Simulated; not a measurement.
## Electronic structure of Co in real space

Input file:

```
crystal:
  lattice:
    - [2.4884022527, 0.0, 0.0]
    - [-1.2442011263, 2.1550195657, 0.0]
    - [0.0, 0.0, 6.1000971106]
  atoms:
    - { symbol: Co, position: [0.0, 0.0, 0.0], spin: 1.89 }
    - { symbol: Co, position: [0.3333333333, 0.6666666667, 0.3333333333], spin: 1.89 }
    - { symbol: Co, position: [0.6666666667, 0.3333333333, 0.6666666667], spin: 1.89 }
basis:
  ecutwfc: 420
kpoints:
  mp_grid: { grid: [30, 30, 14] }
hamiltonian:
  xc: pbe
scf:
  occupations: { method: gaussian, width: 0.1 }
  lower_state_search: "off"
output:
  forces: true
  stress: true
  eigenvalues: true
  populations: true
  write_density: true
  write_potential: true
  elf: true
  volumetric_format: npy
magnetization:
  spin_polarized: true
```

Run with:

```sh
dft run input.yaml --threads 2 --pin off --max-ram 4096MiB --backend cpu --events-out ev --progress --plain --runs-dir out
```

Space group Fm-3m (the run itself found R-3m); a generated structure, not necessarily the stable one; spin-polarised.

Level of theory: DFT PBE, scalar-relativistic, plane waves, PAW.

The density is the valence pseudo-density of a PAW calculation; it isn't the true density close to the nuclei.

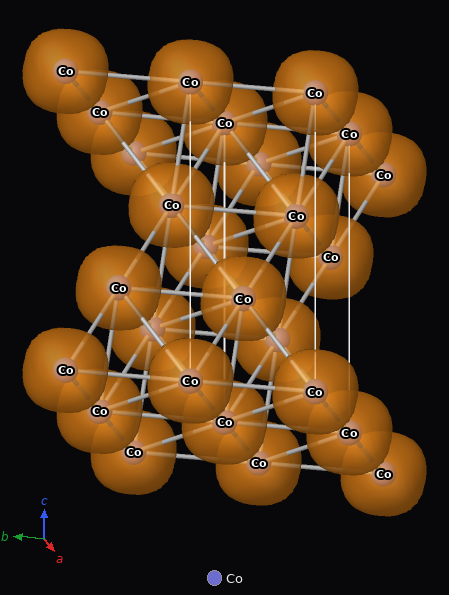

Figure 1. Isosurfaces of the spin density (up minus down) at +0.1 (orange) and −0.1 e/Å³ (purple), seen at an oblique angle. Sticks mark near contacts.

> Which atoms carry the moments, and with what signs?

The largest spin moments sit on Co: +1.7 μB (×3) in one cell of 3 atoms: parallel moments (a ferromagnetic arrangement) in this solution. The cell of the calculation (3 atoms) carries 5.0 μB of net spin moment. Only one sign reaches the isovalue.

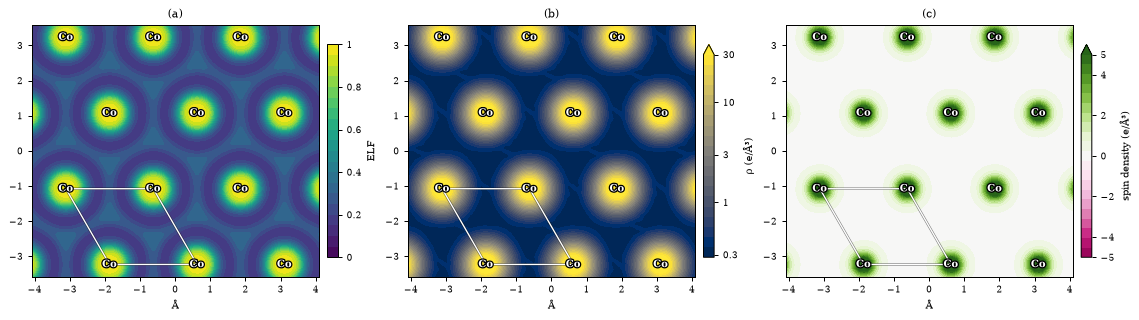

Figure 2. (a) ELF; (b) valence electron density; (c) magnetisation density (up minus down) on the (001) plane of the calculation cell.

> What does the map show?

Atoms in the plane: Co. Co–Co (2.49 Å): ρ is about 0.36 e/Å³ halfway; the ELF is about 0.25 at the midpoint (no localised pair shows between them). Between the atoms the lowest density in this plane is 0.28 e/Å³. The features right at Co lie inside the PAW spheres, where the map follows smoothed inner orbitals and isn't to be read closely.

> Does the calculation make it a metal, or give it a gap?

It is metallic or semimetallic at this level of theory: no gap opens.

The PBE single point behind this (3 atoms in its input) took 4.4 min (wall time) on 2 threads of Arm Neoverse N1, with a peak memory of 1.8 GiB. The host was shared, so the time is rough. The program was a development build.
